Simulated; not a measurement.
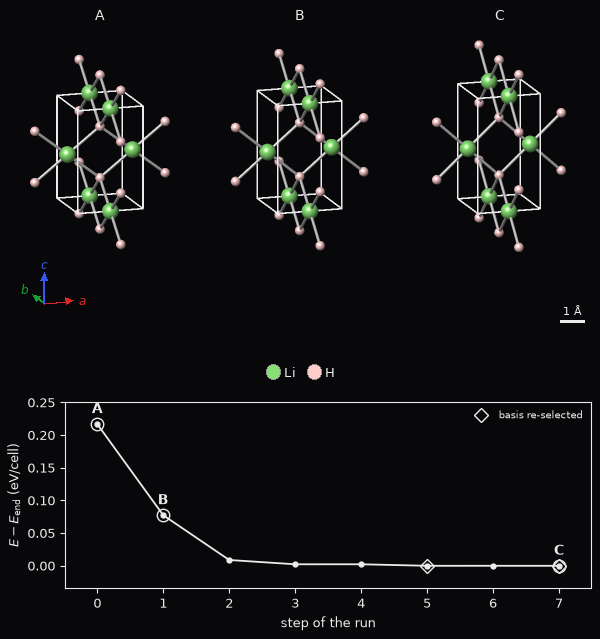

Frames of a relaxation of a crystal of LiH (a generated structure, set up in P4_2/mmc), marked on the history of the run. Style: ball-and-stick. Shown: the cell of the calculation, slightly off an axis.

The calculation used DFT PBE, scalar-relativistic, plane waves, PAW; settings changed.

The input:
```yaml
crystal:
  lattice:
    - [2.96594447, 0.0, 0.0]
    - [0.0, 2.96594447, 0.0]
    - [0.0, 0.0, 4.58467792]
  atoms:
    - { symbol: Li, position: [0.0, 0.5, 0.5] }
    - { symbol: Li, position: [0.5, 0.0, 0.0] }
    - { symbol: H, position: [0.5, 0.5, 0.25] }
    - { symbol: H, position: [0.5, 0.5, 0.75] }
basis:
  ecutwfc: 420
kpoints:
  mp_grid: { grid: [16, 16, 10] }
hamiltonian:
  xc: pbe
scf:
  occupations: { method: tetrahedron_uncorrected }
output:
  forces: true
  eigenvalues: true
  stress: true
relax:
  adjacent_minimum: "off"
  f_tol: 0.01
  max_steps: 80
  cell: { stress_tol: 0.05 }
```

Run as
```bash
dft run input.yaml --threads 1 --pin off --max-ram 2048MiB --backend cpu --events-out ev --progress --plain --runs-dir out
```

**What happens along the run?**

The atoms keep their places relative to the cell (all moves are under 0.005 Å). The volume changes by +2.4 %, with a = b 2.966 → 2.835 Å (−4.4 %), c 4.585 → 5.138 Å (+12.1 %). Some distances before and after: Li1–H3 1.874 → 1.913 Å. Among the angles between lasting bonds that change: H3–Li1–H4 75.4° → 84.4°, H3–Li1–H3 104.6° → 95.6°, Li1–H3–Li1 104.6° → 95.6°. The space group stays P4_2/mmc (No. 131). After 5 accepted moves (7 points after the start) the energy has fallen by 0.217 eV per cell of the calculation. All forces vanish by symmetry, so only the cell relaxes. The pressure goes from 1.83 to 0.00 GPa. At 2 points the geometry stayed and the basis and grid were re-selected for the new cell (energy shift of 2.3 meV per cell of the calculation at most each time). From step 0 to 1: volume +1.6 %, energy −0.139 eV per cell of the calculation. From step 1 to 7: volume +0.8 %, energy −77.4 meV per cell of the calculation.

```json
{"step": "0", "E − E(0), meV/atom": "0.00", "pressure, GPa": "1.83", "volume, Å³/atom": "10.083", "note": ""}
{"step": "1", "E − E(0), meV/atom": "-34.84", "pressure, GPa": "0.91", "volume, Å³/atom": "10.245", "note": ""}
{"step": "2", "E − E(0), meV/atom": "-51.96", "pressure, GPa": "0.28", "volume, Å³/atom": "10.288", "note": ""}
{"step": "3", "E − E(0), meV/atom": "-53.60", "pressure, GPa": "0.06", "volume, Å³/atom": "10.288", "note": ""}
{"step": "4", "E − E(0), meV/atom": "-53.60", "pressure, GPa": "0.03", "volume, Å³/atom": "10.302", "note": ""}
{"step": "5", "E − E(0), meV/atom": "-54.18", "pressure, GPa": "0.06", "volume, Å³/atom": "10.302", "note": "same geometry, new basis"}
{"step": "6", "E − E(0), meV/atom": "-54.18", "pressure, GPa": "0.00", "volume, Å³/atom": "10.322", "note": ""}
{"step": "7", "E − E(0), meV/atom": "-54.19", "pressure, GPa": "0.00", "volume, Å³/atom": "10.322", "note": "same geometry, new basis"}
```

Timing: the run behind this (4 atoms in its input) needed 16 s (wall time) on one thread of Intel Xeon 6975P-C (Granite Rapids), with a peak memory of 0.41 GiB. The host was shared, and the program was a development build.
